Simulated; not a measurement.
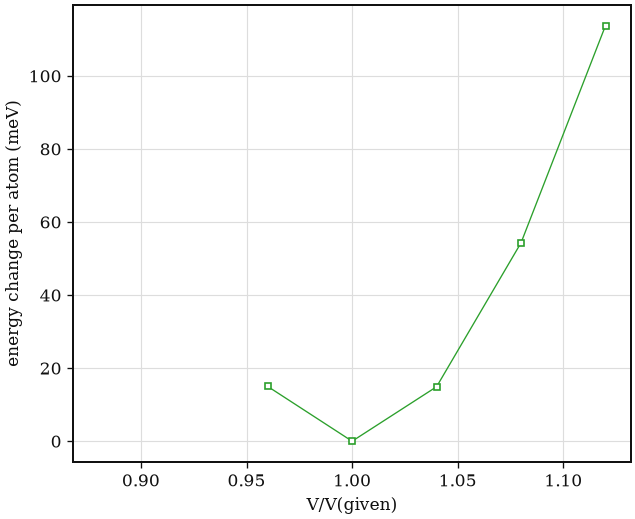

The picture above shows the energy change per atom against V/V(given) for Ta, space group Pm-3m (No. 221).

Cell as given: a = 2.725 Å, b = 2.725 Å, c = 2.725 Å, α = 90.00°, β = 90.00°, γ = 90.00°; 1 atom.

Method: plane-wave DFT, scalar-relativistic PAW made under PBE with cores redone for the functional, no dispersion; the given relaxed cell is scaled uniformly, energy at zero smearing counts from the unscaled cell, pressure at the given Fermi-Dirac smearing is positive in compression. Level: r2SCAN, no spin polarisation.

- wave cutoff: 500 eV
- smearing width: 0.1 eV
- k mesh: 13×13×13

V(given) is 20.23 Å³/atom.

The points at V/V(given) 0.88 and 0.92 are left out of the plot. What values does the calculation give there?

| V/V(given) | energy change per atom (meV) |
| --- | --- |
| 0.88 | 162 |
| 0.92 | 66 |

Run times: 7 timed runs behind this (r2SCAN equation of state) needed 5.2 to 8.7 s of wall time each (median 5.5 s), on one thread of Intel Xeon Platinum 8259CL (Skylake/Cascade Lake). The hosts were shared, and the program was a development build.
